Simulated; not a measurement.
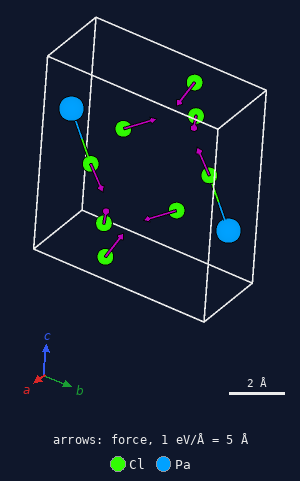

Starting geometry of a crystal of PaCl$_{4}$ (a generated structure, set up in I4_1/amd) with the computed forces as purple arrows. Style: ball-and-stick. Shown: the cell of the calculation, slightly off an axis.

The start is a swapped structure.

Computed with DFT, PAW plane waves, r2SCAN.

Input file:
```yaml
crystal:
  lattice:
    - [-4.24142, 4.24142, 3.82468]
    - [4.24142, -4.24142, 3.82468]
    - [4.24142, 4.24142, -3.82468]
  atoms:
    - { symbol: Cl, position: [0.361, 0.804, 0.557] }
    - { symbol: Cl, position: [0.804, 0.747, 0.443] }
    - { symbol: Cl, position: [0.747, 0.804, 0.943] }
    - { symbol: Cl, position: [0.804, 0.361, 0.057] }
    - { symbol: Cl, position: [0.639, 0.196, 0.443] }
    - { symbol: Cl, position: [0.196, 0.639, 0.943] }
    - { symbol: Cl, position: [0.253, 0.196, 0.057] }
    - { symbol: Cl, position: [0.196, 0.253, 0.557] }
    - { symbol: Pa, position: [0.125, 0.875, 0.25] }
    - { symbol: Pa, position: [0.875, 0.125, 0.75] }
  symmetry: { tolerance: 0.0003 }
kpoints:
  mp_grid: { grid: [6, 6, 6], shift: [0, 0, 0] }
magnetization:
  spin_polarized: false
scf:
  occupations: { method: fermi_dirac }
  lower_state_search: "off"
hamiltonian:
  pseudopotentials: { kind: paw }
  xc: r2scan
basis:
  ecutwfc: 500
  fft_grid_basis: typed
relax:
  max_steps: 60
  cell: { p_target: 0.0 }
  f_tol: 0.03
output:
  forces: true
  stress: true
  eigenvalues: true
  bader: true
  populations: true
  elf: true
  write_potential: true
  volumetric_format: npy
  dos:
    e_range: [-12, 8]
    de: 0.05
    projected: { site_lists: { Cl: [Cl], Pa: [Pa] } }
  write_density: true
checkpoint:
  read: saved_state
```

Run as
```bash
dft run input.yaml --threads 2 --pin off --max-ram 2560MiB --backend cpu --events-out ev --progress --plain --runs-dir out
```

**What follows when this structure is relaxed?**

It isn't relaxed: the largest force vector, on Cl atoms, is 0.26 eV/Å. The atoms end up moving mostly along the starting forces (cosine between the two patterns 0.99). The largest moves relative to the cell, 0.043 Å, are those of 8 atoms (Cl1, Cl2, Cl3, Cl4 and others). Cl6 goes along [1 −2 −3]. Pa stays in place. Cell: a = b = c 7.114 → 7.046 Å (−1.0 %), γ 115.0° → 114.8°. Volume −2.8 %. Near-neighbour distances that change, for instance: Cl1–Pa10 2.951 → 2.912 Å, Cl1–Pa9 2.660 → 2.677 Å. The space group stays I4_1/amd (No. 141). Over 4 accepted moves (6 points after the start) the energy falls by 58.3 meV per cell of the calculation. The largest force component goes from 0.24 to 0.00016 eV/Å. The pressure goes from −0.41 to 0.00 GPa. The line search rejected the trial step at point 1 of the run, counted from 0. The SCF was repeated once at an unchanged geometry on a basis and grid sized afresh for the cell, which shifted the energy by 0.6 meV per cell of the calculation at most.

The run behind this (10 atoms in its input) took 6.3 min on 2 threads of Arm Neoverse V1, with a peak memory of 1.4 GiB. The host was shared with other jobs. The program was a development build.
